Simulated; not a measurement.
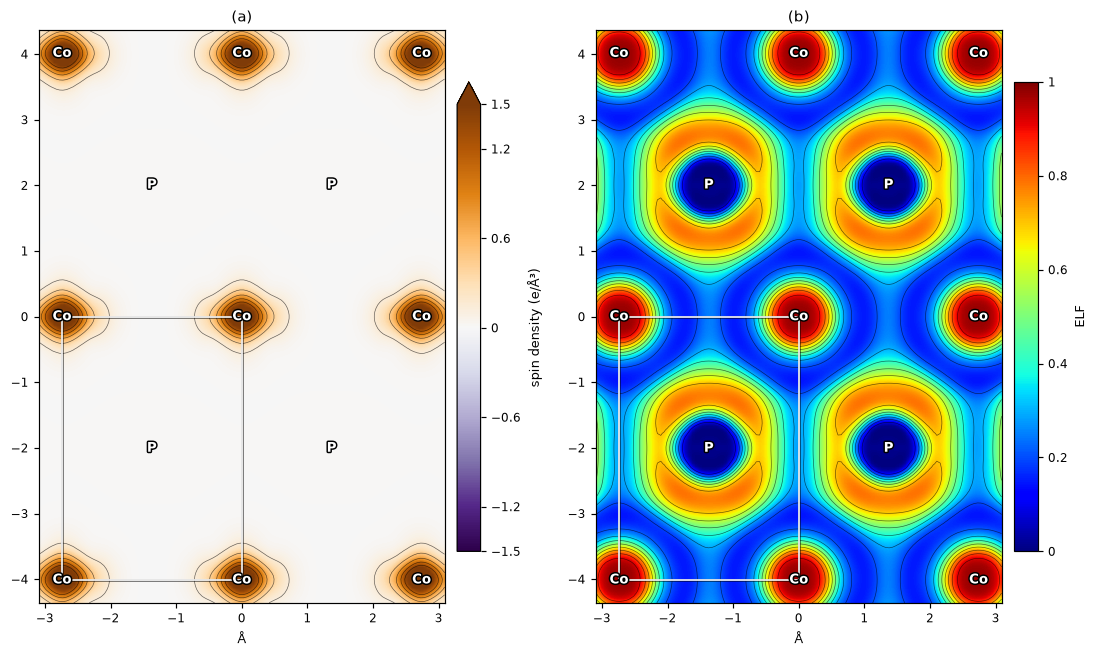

CoP. (a) spin density (up minus down); (b) electron localisation function on the (101̄) plane of the conventional cell.

Space group P4/mmm; a generated structure, not necessarily the stable one; computed pressure about 3 GPa in this cell; spin-polarised.

The calculation used Kohn-Sham DFT of a periodic cell, PBE, built-in PAW.

The density is the valence pseudo-density of a PAW calculation; it isn't the true density close to the nuclei.

### What do the fields say about this system?

The plane passes through Co and P nuclei.
Co–P (2.43 Å): the ELF peaks at about 0.80 in the valence shell of P, 0.8 Å from its nucleus, and is about 0.45 at the midpoint.
The features right at Co lie inside the PAW spheres, where the map follows smoothed inner orbitals and isn't to be read closely.
The spin density sits on Co: +0.5 μB in one cell of 2 atoms: parallel moments, as they must be, since the calculation's own cell holds one magnetic site. The cell of the calculation (2 atoms) carries 0.5 μB of net spin moment.

The PBE single point behind this (2 atoms in its input) took 3.6 s of wall time on 2 threads of Arm Neoverse V1, with a peak memory of 0.33 GiB. Launch command: `dft run input.yaml --threads 2 --pin off --max-ram 5632MiB --backend cpu --events-out ev --progress --plain --runs-dir out`. The host was shared, and the program was a development build.
